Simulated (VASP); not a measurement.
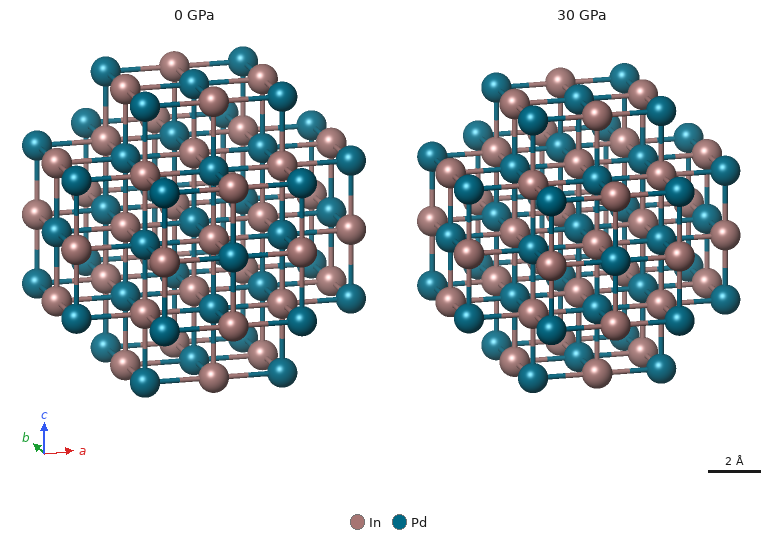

Solid InPd (a generated structure, set up in Fm-3m), relaxed (cell and atoms) at several target pressures. The picture shows the first and the last member. A ball-and-stick model of the conventional cell (4 times the calculation's cell), seen slightly off an axis. Lengths and directions refer to the drawn axes.

Computed with VASP 6.6.1: PBE, VASP PAW PBE potentials, recommended. (plane-wave cutoff 600 eV; k-point mesh 8 × 8 × 8; occupations fermi-dirac; smearing width 0.05 eV; no spin polarisation)

```csv
pressure (GPa),volume (Å³/atom),a (Å)
0,20.760,5.497
2,20.315,5.457
5,19.734,5.405
10,18.938,5.331
20,?,?
30,16.901,5.133
```

Fill in the missing row.

Murnaghan's form V = V₀(1 + B′P/B₀)^(−1/B′), with V₀ = 20.760 Å³ from the row at zero pressure, fits the other rows with B₀ = 87.5 GPa and B′ = 4.61 (largest miss 0.001 Å³). At 20 GPa it gives 20.760 × (1 + 4.61 × 20/87.5)^(−1/4.61) = 17.760 Å³ per atom. The calculation gives 17.757 Å³/atom (a = 5.218 Å). The estimate is 0.003 Å³/atom too high. From the first member to the last: In–Pd 2.748 → 2.566 Å.

The whole series:

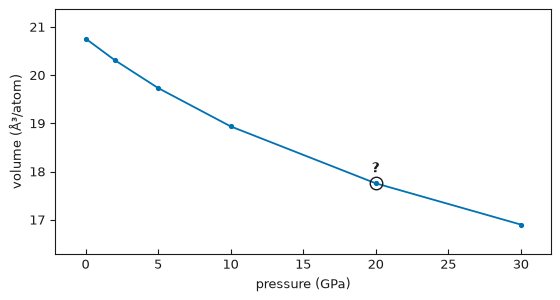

Time and hardware: 6 timed runs behind this (PBE cell relaxation; inputs of 2 atoms) took 30 s to 2 min of wall time each (median 57 s), on one MPI rank of AMD EPYC 9R45 (Zen 5). Launch command: `mpirun -np 1 vasp_std > vasp.out`. The hosts were shared with other jobs.
